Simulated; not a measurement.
## Run report: PtSe, single-point calculation (part 2 of 2)

Continued. System: PtSe (Fm-3m, 4 atoms in the cell). Method: DFT LDA+U, scalar-relativistic, plane waves, PAW, Ueff = 2 eV on Pt atom 1 d; Ueff = 2 eV on Pt atom 3 d, spin-polarised; cutoff 420 eV, 6×6×6 k-mesh, Gaussian smearing of 0.05 eV, collinear spins. The structure was built on a prototype by a generator; it need not be a known phase. It belongs to a series of runs on one base structure; here: random orbitals: harmonics, high filling.

Geometry of the input (Å; fractional positions):
```
0.0000  2.7984  2.7984
5.5968  2.7984  2.7984
5.5968  5.5968  0.0000
Pt 0.5000  0.5000  -0.0000
Se 0.0000  0.0000  0.0000
Pt 0.5000  0.5000  0.5000
Se -0.0000  0.0000  0.5000
```

```
SCF converged after 18 iterations
Magnetization: 0.0000 μB (34.0000 up, 34.0000 down)
Absolute magnetization: 0.0000 μB (∫|ρ↑−ρ↓|, with the PAW one-centre terms)
Spin contamination: 0.0000 ħ² per cell (⟨S²⟩ above its minimum at these occupations)
Per-site moments (μB) at R_I (Å): [(-4.4024166746620703e-7, 1.154344591125), (1.377921193861553e-6, 1.154344591125), (4.4024166746620713e-7, 1.154344591125), (-1.3779211938615529e-6, 1.154344591125)]
Free energy (F): -35253.472241 eV
Harris-Foulkes:  -35253.472241 eV  (|F-HF|=7.28e-12)
Internal energy: -35253.466624 eV  (E = F + TS)
E sigma→0 (E₀):  -35253.469432 eV
Entropy (-TS):   -0.005617 eV (-1.404 meV/atom)
Fermi energy:    11.399724 eV
--- Per-component energies (eV) ---
  E_band       = -1324.120640
  E_kinetic    = 1503.360880
  E_local      = -8542.926141  (includes V_loc(G=0)·N_el)
  E_nonlocal   = -754.300235
  E_hartree    = 3724.339514
  E_xc         = -719.118580
  E_vxc        = -791.055860  (∫ρ·V_xc dr)
  E_hubbard    = 1.532169  (on-site DFT+U / exact-exchange correction)
  E_vhub       = -15.045272  (the Hubbard potential's part of the band-sum identity)
  E_paw        = -22015.080846  (= ΣΔE_a)
  E_vpaw       = -172.832531  (= ΣTr[D̂ρ^β])
  E_aug_tail   = -0.000814  (compensation charges beyond the density's cutoff)
  E_ewald      = -8456.635034
  E_core_change = 5.362463  (= ΣΔE_core)
  E_smearing   = -0.005617  (= −TS)
  E_closure    = -0.000000  (closes the sum)
  Σ components = -35253.472241   (vs F -35253.472241, Δ=0.00e0)
--- Specified on-site occupations, and those of the state reported ---
  electrons in the specified blocks: 15.6000 specified, 18.1096 found
  site 2 (l=d) ↑: largest change of an orbital's occupation 0.9630; electrons 2.9500 specified, 4.5274 found; spectral distance 1.0884
  site 0 (l=d) ↓: largest change of an orbital's occupation 0.9630; electrons 2.9500 specified, 4.5274 found; spectral distance 1.0884
  site 0 (l=d) ↑: largest change of an orbital's occupation 0.1839; electrons 4.8500 specified, 4.5274 found; spectral distance 0.2563
  site 2 (l=d) ↓: largest change of an orbital's occupation 0.1839; electrons 4.8500 specified, 4.5274 found; spectral distance 0.2563
--- Forces (eV/Å), atoms counted from 1 ---
  atom   1  Pt     0.00000000     0.00000000     0.00000000
  atom   2  Se     0.00000000     0.00000000     0.00000000
  atom   3  Pt     0.00000000     0.00000000     0.00000000
  atom   4  Se     0.00000000     0.00000000     0.00000000
  max |Σ_I F_I| component: 1.26e-29 eV/Å
--- Stress (GPa, compression-positive) ---
      -20.814110       0.000000       0.000000
        0.000000     -21.009427       0.000000
        0.000000       0.000000     -21.009426
  P = ⅓ Tr σ = -20.9443 GPa (-209.443 kbar)
--- Band table (eV; the first three rows and the last of 104) ---
  k-point 0 ↑: bands = ["-85.5911", "-85.5911", "-39.7419", "-39.7419", "-39.7398", "-39.7398", "-39.7296", "-39.7246", "-37.0365", "-37.0363", "-37.0362", "-37.0360", "-37.0336", "-37.0336", "-37.0332", "-37.0332", "-37.0327", "-37.0326", "-2.4260", "-1.5490", "7.1269", "7.9809", "8.6321", "8.6382", "8.6382", "8.9476", "8.9480", "9.1007", "9.1007", "9.3042", "9.6164", "9.6164", "10.3153", "10.4087", "10.4087", "10.4159", "11.6015", "12.0165", "19.7809", "21.7572", "21.7888", "22.5784", "22.5832", "22.5832"]
  k-point 1 ↑: bands = ["-85.5911", "-85.5910", "-39.7426", "-39.7419", "-39.7407", "-39.7400", "-39.7292", "-39.7249", "-37.0364", "-37.0363", "-37.0359", "-37.0358", "-37.0336", "-37.0336", "-37.0332", "-37.0332", "-37.0326", "-37.0325", "-2.2820", "-1.4938", "7.1393", "7.3836", "8.0846", "8.0863", "8.2507", "8.3880", "8.7102", "8.8373", "8.9170", "9.5599", "9.7811", "9.8694", "10.2916", "10.5512", "10.6799", "11.4355", "12.9290", "13.5859", "19.4757", "20.5697", "20.8047", "21.1001", "21.9006", "22.4589"]
  k-point 2 ↑: bands = ["-85.5911", "-85.5910", "-39.7437", "-39.7426", "-39.7417", "-39.7406", "-39.7283", "-39.7258", "-37.0362", "-37.0361", "-37.0354", "-37.0353", "-37.0335", "-37.0335", "-37.0333", "-37.0333", "-37.0324", "-37.0323", "-1.9215", "-1.4268", "6.2983", "6.7495", "7.2309", "7.4145", "7.5203", "7.9042", "8.9038", "9.2162", "9.2431", "9.3972", "9.8990", "10.1542", "10.1726", "10.6895", "12.3200", "12.9488", "14.8418", "15.6564", "18.2958", "18.5158", "19.4855", "19.7266", "19.9634", "20.4513"]
  k-point 51 ↓: bands = ["-85.5911", "-85.5911", "-39.7447", "-39.7447", "-39.7419", "-39.7419", "-39.7267", "-39.7267", "-37.0361", "-37.0361", "-37.0358", "-37.0358", "-37.0338", "-37.0338", "-37.0332", "-37.0332", "-37.0325", "-37.0325", "-1.5477", "-1.5477", "7.1214", "7.1214", "7.9862", "7.9862", "9.0998", "9.0998", "9.1069", "9.1069", "9.3044", "9.3044", "9.6101", "9.6101", "9.6164", "9.6164", "10.3123", "10.3123", "11.6024", "11.6024", "19.7848", "19.7848", "21.7851", "21.7851", "23.4868", "23.4868"]
Occupation matrices written to [file]
--- Löwdin populations: 4 sites ---
  site symbol       q [e]    m [muB]
     0     Pt     17.8277    -0.0000
     1     Se     16.0732     0.0000
     2     Pt     17.8277     0.0000
     3     Se     16.0732    -0.0000
  spilling = 0.002915 (of n_electrons = 68.000000)
--- Occupation matrices: 2 shells (run DFT+U table (all-electron-ortho-atomic); ε = 2.89e-4) ---
  Pt0 d_5D: site group Oh (m-3m); on the run's cell D4h (4/mmm)
  Pt0 d_5D up     Tr n = 4.5274  λ = 0.786 0.793 0.983 0.983 0.983  [z2 0.75 (Eg 1.00) Eg(1.00)/B2g(1.00) | x2-y2 0.75 (Eg 1.00) Eg(1.00)/A1g(1.00) | yz 1.00 (T2g 1.00) T2g(1.00)/B1g(1.00) | 2× xz 0.50 (T2g 1.00) T2g(1.00)/Eg(1.00)]
  Pt0 d_5D dn     Tr n = 4.5274  λ = 0.786 0.793 0.983 0.983 0.983  [z2 0.75 (Eg 1.00) Eg(1.00)/B2g(1.00) | x2-y2 0.75 (Eg 1.00) Eg(1.00)/A1g(1.00) | yz 1.00 (T2g 1.00) T2g(1.00)/B1g(1.00) | 2× xz 0.50 (T2g 1.00) T2g(1.00)/Eg(1.00)]
  specified occupation → Pt0 d_5D up: matrix, ‖Δ‖_F = 0.2563, Tr Δ = +0.3226, displaced = 0.1998, d_λ = 0.2563; orbital distance = 0.0000
  specified occupation → Pt0 d_5D dn: matrix, ‖Δ‖_F = 1.2472, Tr Δ = -1.5774, displaced = 0.9709, d_λ = 1.0884; orbital distance = 1.4142
  Pt2 d_5D: site group Oh (m-3m); on the run's cell D4h (4/mmm)
  Pt2 d_5D up     Tr n = 4.5274  λ = 0.786 0.793 0.983 0.983 0.983  [z2 0.75 (Eg 1.00) Eg(1.00)/B2g(1.00) | x2-y2 0.75 (Eg 1.00) Eg(1.00)/A1g(1.00) | yz 1.00 (T2g 1.00) T2g(1.00)/B1g(1.00) | 2× xz 0.50 (T2g 1.00) T2g(1.00)/Eg(1.00)]
  Pt2 d_5D dn     Tr n = 4.5274  λ = 0.786 0.793 0.983 0.983 0.983  [z2 0.75 (Eg 1.00) Eg(1.00)/B2g(1.00) | x2-y2 0.75 (Eg 1.00) Eg(1.00)/A1g(1.00) | yz 1.00 (T2g 1.00) T2g(1.00)/B1g(1.00) | 2× xz 0.50 (T2g 1.00) T2g(1.00)/Eg(1.00)]
  specified occupation → Pt2 d_5D up: matrix, ‖Δ‖_F = 1.2472, Tr Δ = -1.5774, displaced = 0.9709, d_λ = 1.0884; orbital distance = 1.4142
  specified occupation → Pt2 d_5D dn: matrix, ‖Δ‖_F = 0.2563, Tr Δ = +0.3226, displaced = 0.1998, d_λ = 0.2563; orbital distance = 0.0000
  Tr n, λ and their labels are of the run-group-symmetrised matrices; stabiliser: 64 of 64 elements of G0×{1,Θ} (closed), max defect 2.0e-6 at τ = 6.1e-5
```

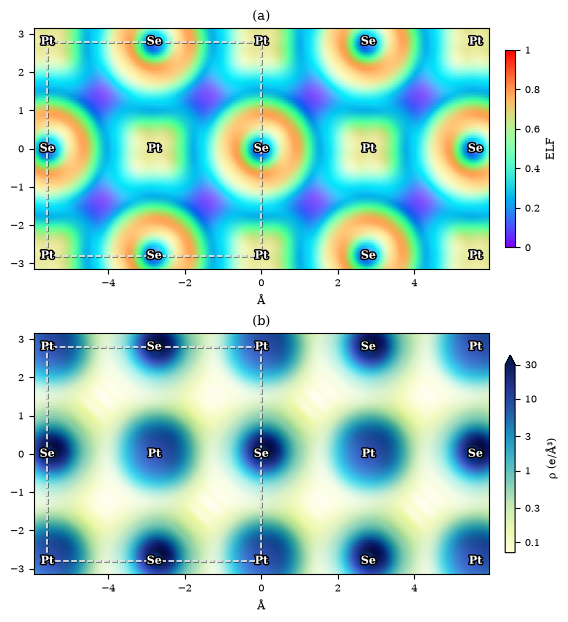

*(a) ELF; (b) valence electron density on the (100) plane of the conventional cell.*

Pt–Se (2.80 Å): ρ at the midpoint is about 0.32 e/Å³; the ELF peaks at about 0.80 in the valence shell of Se, 0.8 Å from its nucleus, and drops to about 0.25 between the two atoms. Away from the nuclei the density in this plane falls to 0.07 e/Å³ at its lowest. The strong features right at Pt lie inside the PAW spheres (semicore, d or f shells) and say nothing about bonding. The fields are those of the smooth PAW valence density.

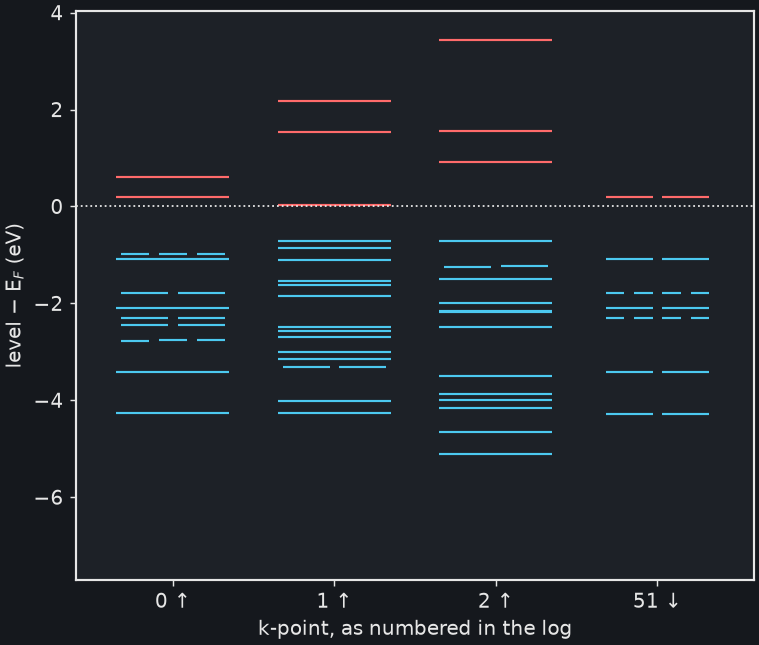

*Kohn–Sham levels near the Fermi level (dotted) at the few k-points that the log prints; levels within 0.02 eV of each other stand side by side.*

The system is metallic on the full mesh.

**Key numbers**

```tsv
quantity	value
outcome	converged
space group (tolerance 0.01 Å)	Fm-3m (225)
electrons treated	68
free energy	−35253.4722 eV
Fermi energy	11.400 eV
gap on the k-point mesh	none (metallic)
net moment of the cell	0.00 μB
integrated absolute moment	0.00 μB
pressure	−20.94 GPa
largest force (length of the vector)	under 0.001 eV/Å
hardware	2 threads of Arm Neoverse V2, 24 GiB of memory available, shared host
wall time	13 s (CPU time 25 s)
peak memory	0.65 GiB
```

**Notes**

Warnings of the run: starting moments were lost or changed; the typed occupations were not kept; the occupation matrices lower the symmetry. Spin–orbit coupling is left out, which matters for Pt. The cell is under a tension of 21 GPa at this level, so it is not at its volume of zero pressure.
